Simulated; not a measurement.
**Single-point calculation, with input and output: CaS**

CaS (2 atoms in the cell), set up with DFT, PBE, plane waves, PAW.

The structure was built on a prototype by a generator. The geometry comes from this level: r2SCAN.

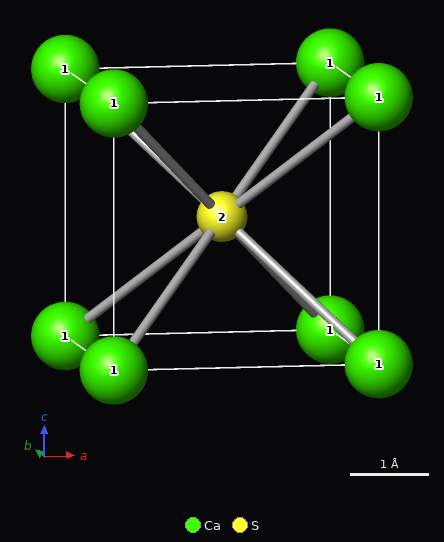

Figure 1. The structure (ball-and-stick view of the cell of the calculation, seen slightly off an axis; atoms are numbered from 1 in the order of the input). Near neighbours in the crystal (not all of them lie inside the picture): Ca has 8 S at 3.01 Å; S has 8 Ca at 3.01 Å.

**Input file**
```yaml
crystal:
  lattice:
    - [3.4768654151, 0.0, 0.0]
    - [0.0, 3.4768654151, 0.0]
    - [0.0, 0.0, 3.4768654151]
  atoms:
    - { symbol: Ca, position: [0.0, 0.0, 0.0] }
    - { symbol: S, position: [0.5, 0.5, 0.5] }
kpoints:
  mp_grid: { grid: [6, 6, 6] }
hamiltonian:
  xc: pbe
scf:
  occupations: { method: fixed }
  n_extra_bands: 4
  max_iter: 55
output:
  forces: true
  stress: true
  eigenvalues: true
basis:
  ecutwfc: 0
```

Launched with:
```bash
dft run input.yaml --threads 4 --pin off --max-ram 3686MiB --backend cpu --events-out ev --progress --plain --runs-dir out
```

**Log**
```
Error: invalid value for `basis.ecutwfc`: must be finite and > 0; got 0 eV
```

**What the run reported**

```json
{"quantity": "outcome", "value": "refused by the program"}
{"quantity": "space group (tolerance 0.01 Å)", "value": "Pm-3m (221)"}
{"quantity": "hardware", "value": "4 CPU threads, shared host"}
```

Some settings of this run were drawn to be unusual or wrong. The program refused the input: “invalid value for `basis.ecutwfc`: must be finite and > 0; got 0 eV”

Time and hardware: the run behind this (2 atoms in its input) lasted 0.13 s of wall time on 4 threads (processor not recorded). The program was a development build.
